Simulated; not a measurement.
System: rocksalt RbH, space group Fm-3m, 2 atoms in the primitive cell, relaxed with r2SCAN; unstrained, cubic a = 6.004 Å. The cell is strained biaxially in the xy plane; the length along z is relaxed again with r2SCAN. Points keep the names of the unstrained cell; those that the strain makes unlike carry their directions on the cubic axes x, y, z. Level of theory: PBE, built-in PAW set, no spin polarisation, no spin-orbit coupling, 8×8×8 k mesh, 420 eV cutoff.

At 0 % the lowest conduction levels at the points plotted lie 2.91 eV (L), 4.57 eV (X [100]/[010]), 4.57 eV (X [001]) and 6.79 eV (Γ) above the valence top at L.

How does each level move from −5.15 % to 0 %?

L rises by 0.07 eV, X [100]/[010] rises by 0.20 eV, X [001] stays within 0.04 eV and Γ goes from 6.68 through a maximum of 6.82 eV near −1.54 % to 6.79 eV. Unstrained, the X points are equivalent. At −5.15 % the lowest conduction level is 4.37 eV at X [100]/[010] and 4.60 eV at X [001] above the valence top, a splitting of 0.23 eV, or 45 meV for each 1 % of strain on average. The lowest is the one at L, over the whole range, so among these points the gap stays direct.

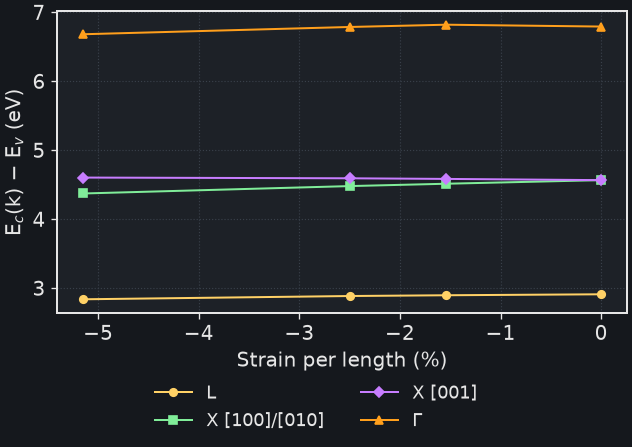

Lowest conduction level at each named k point, counted from the valence-band top at L.

```
 strain  L (eV)  X [100]/[010] (eV)  X [001] (eV)  Γ (eV)
−5.15 %    2.84                4.37          4.60    6.68
 −2.5 %    2.89                4.48          4.59    6.79
−1.54 %    2.90                4.51          4.58    6.82
    0 %    2.91                4.57          4.57    6.79
```

LDA, GGA and most meta-GGA functionals understate gaps.

Cost: 4 timed runs behind this (PBE single point; inputs of 2 atoms) needed 1.8 to 2.3 s of wall time each, on 2 to 4 threads (processor not recorded). Launch command of the longest: `dft run input.yaml --threads 4 --pin off --max-ram 3686MiB --backend cpu --events-out ev --progress --plain --runs-dir out`. The program was a development build.
